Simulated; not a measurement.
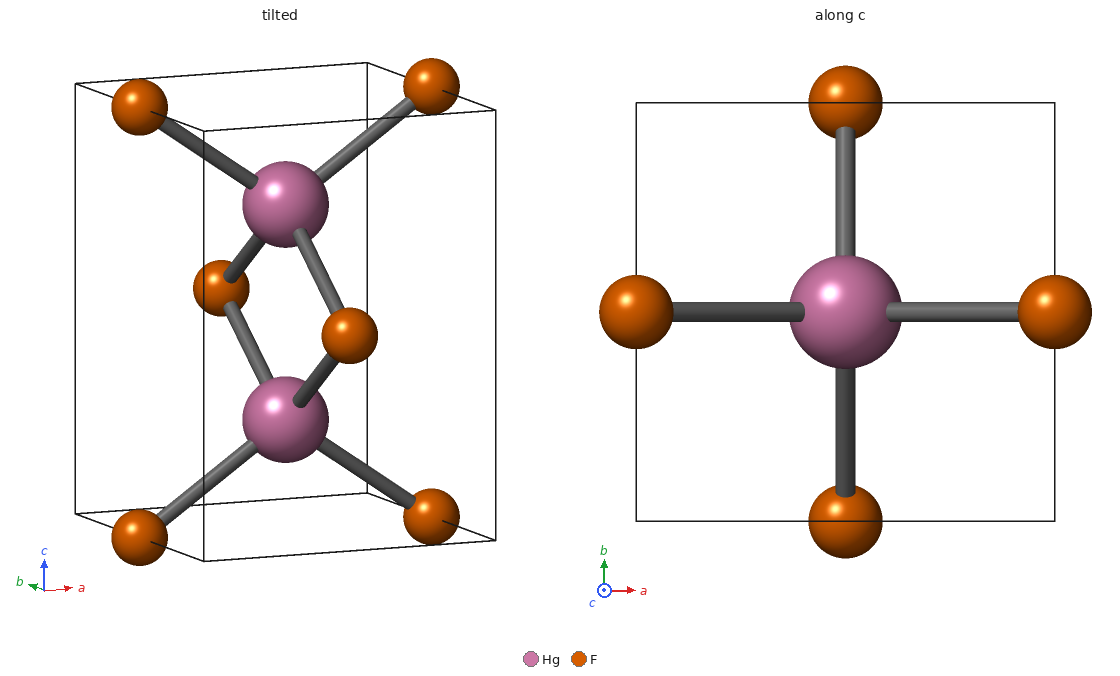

A ball-and-stick rendering, viewed slightly off an axis and along the c axis. Lines trace the edges of the conventional unit cell. Cell: a = 4.15 Å, b = 4.15 Å, c = 5.67 Å, α = 90.00°, β = 90.00°, γ = 90.00°.

Origin of the cell: a structure type filled with these elements by a generator (whether the compound takes this form wasn't checked). Earlier steps of the study may have refined or changed the cell and positions. The program was used for an electronic-structure calculation on it.

**Characterise what is shown.**

The solid is HgF. The symmetry is that of P4_2/mmc (No. 131), on a primitive tetragonal lattice. The cell has 4 atoms, namely 2 Hg, 2 F. About every Hg there are four F in a tetrahedral arrangement at about 2.5 Å. Every F atom has four Hg at about 2.5 Å as neighbours. Some metal-metal contacts may not be counted. The bonds build a three-dimensional framework.

Method used: DFT PBE, scalar-relativistic, plane waves, PAW. It ran with a kinetic-energy cutoff of 420 eV, k-grid 12×12×8, Gaussian smearing of 0.1 eV, no spin polarisation.

**Is it conducting or gapped at this level?**

No gap: in this calculation bands cross the Fermi level.

**What charge does Bader's analysis assign to each element?**

Hg +0.66 e; F -0.66 e.

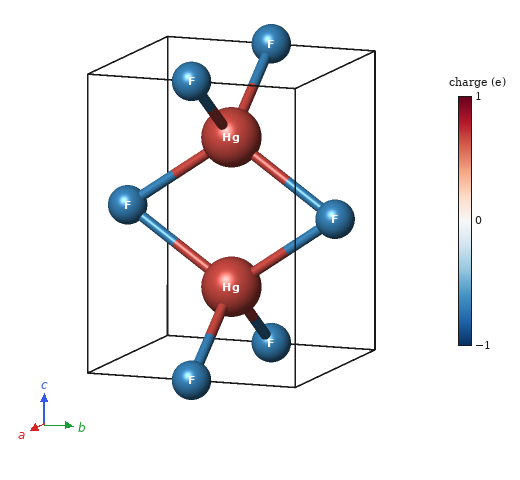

The atoms coloured by those charges. The run's cell of 4 atoms is drawn.

**Is the structure in equilibrium?**

Yes. All forces vanish to within 0.01 eV/Å. The pressure is 0.0 GPa, close to zero.

Cost: the PBE single point behind this (4 atoms in its input) took 92 s of wall time on one thread of Intel Xeon Platinum 8259CL (Skylake/Cascade Lake), with a peak memory of 0.8 GiB. Launch command: `dft run input.yaml --threads 1 --pin off --max-ram 2048MiB --backend cpu --events-out ev --progress --plain --runs-dir out`. The host was shared with other jobs. The program was a development build.
